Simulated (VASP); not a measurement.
# GdN: one change and its effect

System: GdN (4 atoms in the cell).
Method of run A: Kohn-Sham DFT of a periodic cell, PBE, DFT+U, VASP PAW PBE potentials, recommended, spin-polarised (VASP 6.6.1).

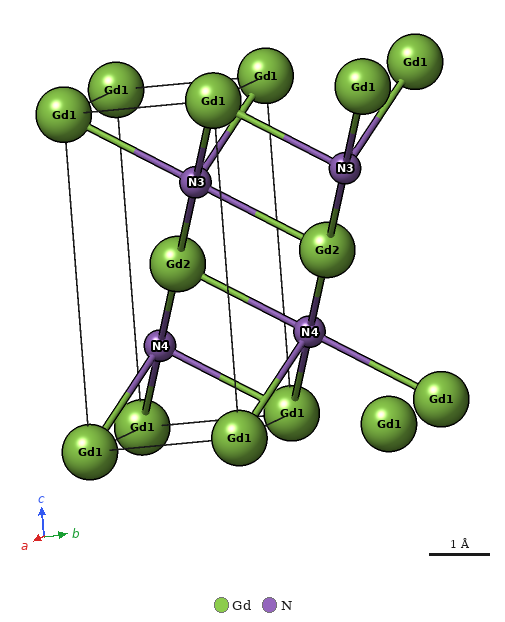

**Figure 1.** The structure as given in the input (ball-and-stick view of the reduced cell, repeated 1 × 2 × 1, seen slightly off an axis; atoms are numbered from 1 in the order of the input). Near neighbours in the crystal (not all of them lie inside the picture): Gd has 6 N at 2.50 to 2.51 Å; N has 6 Gd at 2.50 to 2.51 Å.

## INCAR, run A
```
PREC = Accurate
ENCUT = 520
EDIFF = 1E-7
ISMEAR = -1
SIGMA = 0.05
LREAL = False
LASPH = True
NELM = 150
ALGO = Normal
ISIF = 2
LWAVE = False
LCHARG = False
ISPIN = 2
MAGMOM = 7 7 0 0
LORBIT = 11
LMAXMIX = 6
LDAU = True
LDAUTYPE = 2
LDAUL = 3 -1
LDAUU = 6 0
LDAUJ = 0 0
LDAUPRINT = 1
GGA = PE
NBANDS = 35
```

## KPOINTS, run A
```
Automatic mesh
0
Gamma
  7 7 7
```

## POSCAR, run A
```
GdN
1.0
    2.5050000000      2.5050000000      5.0100000000
    5.0100000000      2.5050000000      2.5050000000
    2.5050000000      5.0100000000      2.5050000000
Gd N
2 2
Direct
    0.0000000000      0.0000000000      0.0000000000
    0.5000000000      0.5000000000      0.5000000000
    0.2500000000      0.2500000000      0.2500000000
    0.7500000000      0.7500000000      0.7500000000
```

Command:
```bash
cat potpaw_PBE.64/Gd/POTCAR potpaw_PBE.64/N/POTCAR > POTCAR
mpirun -np 1 vasp_std > vasp.out
```

Hardware: 1 thread of Intel Xeon (Sapphire Rapids), 176 GiB of memory available, shared host.

## OSZICAR and lines of OUTCAR (run A)
```
N       E                     dE             d eps       ncg     rms          rms(c)
DAV:   1     0.359531004465E+03    0.35953E+03   -0.16238E+04  8979   0.689E+03
DAV:   2     0.532910784593E+02   -0.30624E+03   -0.24919E+03  9297   0.534E+02
DAV:   3    -0.281807061839E+02   -0.81472E+02   -0.77667E+02  9958   0.242E+02
DAV:   4    -0.383408442975E+02   -0.10160E+02   -0.10029E+02 11437   0.762E+01
DAV:   5    -0.398269133572E+02   -0.14861E+01   -0.14803E+01 11922   0.283E+01    0.581E+01
DAV:   6    -0.454612980870E+02   -0.56344E+01   -0.69220E+01 10206   0.233E+02    0.192E+02
DAV:   7    -0.471359361867E+02   -0.16746E+01   -0.19135E+01  9824   0.221E+01    0.161E+02
[...]
DAV:  28    -0.456239021011E+02    0.32402E-03   -0.29558E-04 10472   0.267E-01    0.338E+00
DAV:  29    -0.456234763464E+02    0.42575E-03   -0.82450E-04 10968   0.389E-01    0.208E+00
DAV:  30    -0.456233594399E+02    0.11691E-03   -0.68958E-04 11690   0.228E-01    0.111E+00
DAV:  31    -0.456233638955E+02   -0.44555E-05   -0.23785E-04 11650   0.566E-02    0.648E-01
DAV:  32    -0.456233571036E+02    0.67919E-05   -0.10929E-05 11600   0.397E-02    0.434E-01
DAV:  33    -0.456233495343E+02    0.75693E-05   -0.17354E-05 10847   0.473E-02    0.176E-01
DAV:  34    -0.456233479356E+02    0.15987E-05   -0.14090E-05 11941   0.373E-02    0.408E-02
DAV:  35    -0.456233483458E+02   -0.41021E-06   -0.56039E-06  9831   0.123E-02    0.336E-02
DAV:  36    -0.456233483902E+02   -0.44404E-07   -0.28753E-07  7168   0.403E-03
   1 F= -.45623348E+02 E0= -.45622763E+02  d E =-.117083E-02  mag=    14.0000
[... from OUTCAR:]
  free energy    TOTEN  =       -45.62334839 eV
  energy without entropy =      -45.62217756  energy(sigma->0) =      -45.62276298
 E-fermi :   3.6867     XC(G=0): -11.5029     alpha+bet :-12.7967
  free  energy   TOTEN  =       -45.6233483902 eV
  energy  without entropy=      -45.6221775606  energy(sigma->0) =      -45.62276298
```

Run B used a changed input.

## The two runs side by side

| quantity | run A | run B |
| --- | --- | --- |
| outcome | converged | converged |
| free energy per atom (eV) | −11.4058 | −11.4025 |
| gap on the mesh (eV) | 0.00 | 0.19 |
| net moment of the cell (μB) | 14.00 | 0.00 |
| pressure (GPa) | −0.40 | −0.18 |
| largest force (eV/Å) | 0.000 | 0.000 |
| SCF iterations | 36 | 32 |
| irreducible k-points | 44 | 44 |
| plane waves at Γ | 1731 | 1731 |

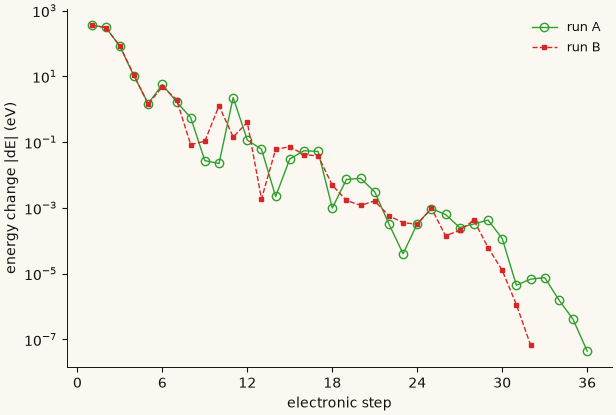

**Figure 2.** Convergence of the two runs: energy change |dE| against the electronic step. Run A takes 36 steps in all, and run B takes 32.

What was changed in the input?

The change (lines with − go, lines with + come):
```diff
-MAGMOM = 7 7 0 0
+MAGMOM = 7 -7 0 0
```

With the same functional and potentials, run B lies 3.4 meV per atom higher. A gap of 0.19 eV opens on the mesh, where run A has none. The net moment of the cell goes from 14.00 to 0.00 μB. The pressure goes from −0.40 to −0.18 GPa. The SCF takes 32 iterations against 36.

## OSZICAR and lines of OUTCAR (run B)
```
N       E                     dE             d eps       ncg     rms          rms(c)
DAV:   1     0.358683617120E+03    0.35868E+03   -0.15410E+04  8982   0.670E+03
DAV:   2     0.560719909284E+02   -0.30261E+03   -0.24625E+03  8758   0.571E+02
DAV:   3    -0.278447032252E+02   -0.83917E+02   -0.79323E+02  9941   0.248E+02
DAV:   4    -0.385345638890E+02   -0.10690E+02   -0.10562E+02 11523   0.805E+01
DAV:   5    -0.399464904188E+02   -0.14119E+01   -0.14075E+01 11989   0.290E+01    0.585E+01
DAV:   6    -0.447887413355E+02   -0.48423E+01   -0.63130E+01 10750   0.255E+02    0.174E+02
DAV:   7    -0.467517214954E+02   -0.19630E+01   -0.22536E+01  9306   0.277E+01    0.129E+02
[...]
DAV:  24    -0.456116342799E+02    0.31801E-03   -0.67660E-05 12016   0.984E-02    0.409E+00
DAV:  25    -0.456106658898E+02    0.96839E-03   -0.78909E-04 11808   0.487E-01    0.369E+00
DAV:  26    -0.456105238024E+02    0.14209E-03   -0.42719E-04 11477   0.886E-02    0.332E+00
DAV:  27    -0.456103166307E+02    0.20717E-03   -0.89108E-05 12210   0.106E-01    0.271E+00
DAV:  28    -0.456098988648E+02    0.41777E-03   -0.94727E-04 11560   0.242E-01    0.628E-01
DAV:  29    -0.456098365582E+02    0.62307E-04   -0.42498E-04 12250   0.202E-01    0.178E-01
DAV:  30    -0.456098491723E+02   -0.12614E-04   -0.14060E-04 11224   0.362E-02    0.160E-01
DAV:  31    -0.456098503206E+02   -0.11483E-05   -0.76218E-06 11616   0.199E-02    0.991E-02
DAV:  32    -0.456098503889E+02   -0.68282E-07   -0.87399E-07  8576   0.531E-03
   1 F= -.45609850E+02 E0= -.45609312E+02  d E =-.107663E-02  mag=    -0.0000
[... from OUTCAR:]
  free energy    TOTEN  =       -45.60985039 eV
  energy without entropy =      -45.60877376  energy(sigma->0) =      -45.60931208
 E-fermi :   3.7034     XC(G=0): -11.5029     alpha+bet :-12.7967
  free  energy   TOTEN  =       -45.6098503889 eV
  energy  without entropy=      -45.6087737632  energy(sigma->0) =      -45.60931208
```

For both runs: DFT+U on an f shell has many self-consistent states, and spin–orbit coupling is left out here.

Of two timed runs behind this (PBE+U single point; inputs of 4 atoms), the shorter took 21 min of wall time and the longer 22 min, on one MPI rank of Intel Xeon Platinum 8488C (Sapphire Rapids). The machines were shared, so the times are rough.
